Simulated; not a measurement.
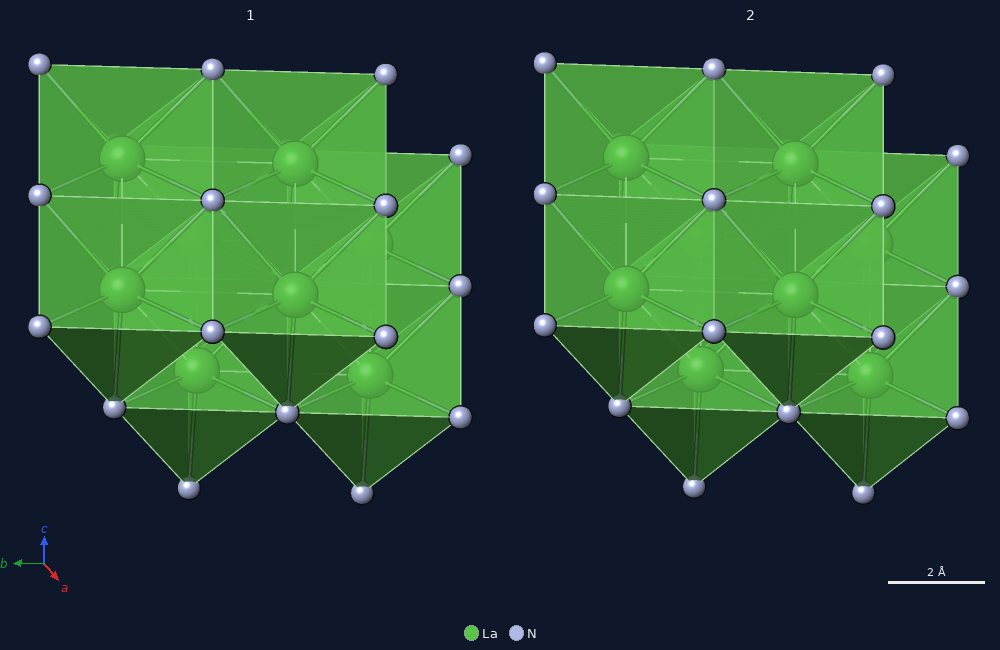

Two geometries of crystalline LaN (built on the WC type): one is the relaxed structure, the other was perturbed away from it. A polyhedral model of the cell of the calculation, seen from a free direction.

Method: DFT PBE, scalar-relativistic, plane waves, PAW. Settings: plane-wave cutoff 420 eV; k-point mesh 12 × 12 × 10; occupations gaussian; smearing width 0.05 eV; no spin polarisation.

Which is the distorted one, and what does the distortion cost?

Answer. Structure 1 is the perturbed one. The cell is strained by +3.0 % along [1 2 0] and none across it (volume +3.0 %), the atoms keeping their fractional coordinates. No relaxation follows. It costs 9.3 meV per atom. Pressure: 0.0 GPa before, −2.9 GPa after. The principal stresses (compression positive) are −0.6 GPa along c, −2.6 GPa along a, −5.5 GPa along [1 2 0]. The largest forces, 0.051 eV/Å, act on La and N; on the La atom it points along [1 2 0]. Near-neighbour distances before and after: La–N 2.623 → 2.635 to 2.671 Å. The space group (tolerance 0.01 Å) goes from P-6m2 (No. 187) to Amm2 (No. 38).

Wall times with 2 atoms in the input: PBE single point, 5.2 s; PBE cell relaxation, 20 s. They ran on 2 threads of Arm Neoverse V2. The times give a sense of scale, and aren't a controlled comparison. The hosts were shared, so the times are rough. The program was a development build.
